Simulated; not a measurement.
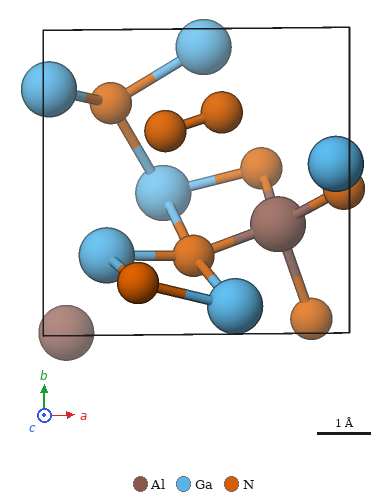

Starting frame of a dynamics run of an amorphous cell of composition AlGa$_{3}$N$_{4}$ (16 atoms in the cell). It starts from the last geometry of an earlier run, with fresh velocities. The picture is a ball-and-stick view of the simulation cell, seen along the c axis. Bonds to atoms that aren't drawn are left out.

Computed with DFT PBEsol, scalar-relativistic, plane waves, PAW.

Input file:
```yaml
crystal:
  lattice:
    - [5.844282, 0.029519, 0.007246]
    - [0.029519, 5.832817, 0.12971]
    - [0.007246, 0.12971, 5.862171]
  atoms:
    - { symbol: Al, position: [0.7669146523, 0.3579831674, 0.3758999544] }
    - { symbol: Al, position: [0.0759479204, 0.0094394135, 0.0430709489] }
    - { symbol: Ga, position: [0.2077216643, 0.2616631219, 0.5766210874] }
    - { symbol: Ga, position: [0.5239063421, 0.9402182276, 0.2315237427] }
    - { symbol: Ga, position: [0.0194968115, 0.8067968438, 0.4907998193] }
    - { symbol: Ga, position: [0.6266856007, 0.0912166566, 0.8185779786] }
    - { symbol: Ga, position: [0.3924574683, 0.4638721088, 0.0726332649] }
    - { symbol: Ga, position: [0.9555636954, 0.5534330265, 0.9064115417] }
    - { symbol: "N", position: [0.3993032204, 0.6663415898, 0.7146961068] }
    - { symbol: "N", position: [0.2212343589, 0.7595829569, 0.2261755721] }
    - { symbol: "N", position: [0.8757239157, 0.0469710506, 0.2664619018] }
    - { symbol: "N", position: [0.3099585615, 0.1702038196, 0.9704105886] }
    - { symbol: "N", position: [0.4908235592, 0.2573320562, 0.4558613139] }
    - { symbol: "N", position: [0.5831702502, 0.7257458192, 0.6447420038] }
    - { symbol: "N", position: [0.9818182668, 0.4718944022, 0.5762729624] }
    - { symbol: "N", position: [0.7124565741, 0.5414695889, 0.0969973624] }
  symmetry: { detect: false }
basis:
  ecutwfc: 420
  xc_grid: 1
kpoints:
  mp_grid: { grid: [1, 1, 1], shift: [0.0, 0.0, 0.0] }
hamiltonian:
  xc: pbesol
scf:
  occupations: { method: fermi_dirac, width: 0.05 }
  lower_state_search: "off"
  convergence: { dr2_threshold: 1.0e-05 }
output:
  forces: true
  stress: true
md:
  timestep: 2.0
  n_steps: 100
  ensemble: nvt_langevin
  friction: 0.015
  temperature: 300.0
  initial_velocities: maxwell_boltzmann
  seed: 87144
```

Run as
```bash
dft run input.yaml --threads 2 --pin off --max-ram 5120MiB --backend cpu --events-out ev --progress --plain --runs-dir out
```

Predict how the run goes.

The mean temperature in the second half is 387 K (standard deviation 56 K). The potential energy still changes at the end, so equilibrium isn't shown. The potential energy in the second half lies on average 125 meV per atom below the first frame. The first frame is far from relaxed (forces up to 3.6 eV/Å), so much of the motion is the structure settling. The mean pressure there is −2.0 GPa. Root-mean-square distances from the starting positions over the second half, with the common drift of all atoms taken out: Ga 0.35 Å, N 0.32 Å, Al 0.22 Å. Against the typical shortest distance between atoms in the first frame, about 1.8 Å these are large excursions, but over 200 fs one can't yet tell strong vibration from the start of diffusion.

Along the run (each row but the first and the last is the mean over the interval that it begins):

```
time (fs)  potential energy (meV/atom)  T (K)  p (GPa)
      0.0                          0.0    281     -1.7
     20.0                        -75.9    637     -4.5
     40.0                        -96.1    616     -2.5
     60.0                        -90.8    492     -2.0
     80.0                       -101.0    433     -2.9
    100.0                       -111.9    427     -2.2
    120.0                       -114.0    331     -1.9
    140.0                       -130.7    421     -2.8
    160.0                       -132.4    401     -1.7
    180.0                       -134.3    351     -1.4
    200.0                       -147.1    429     -2.3
```

The paths of the atoms:

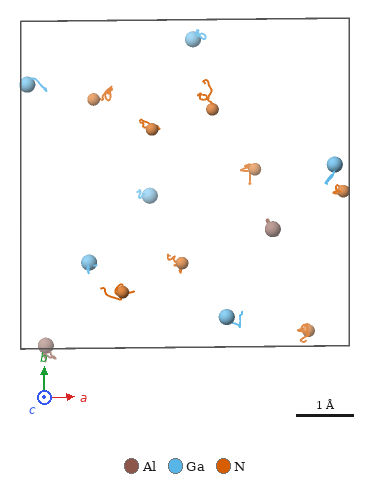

Limits of the set-up: the periodic images lie only 5.8 Å apart, so the values are limited by the cell's size.

The run took 48 s on 2 threads of AMD EPYC 7R13 Processor (Zen 3), with other jobs on the host, peak memory 0.41 GiB.
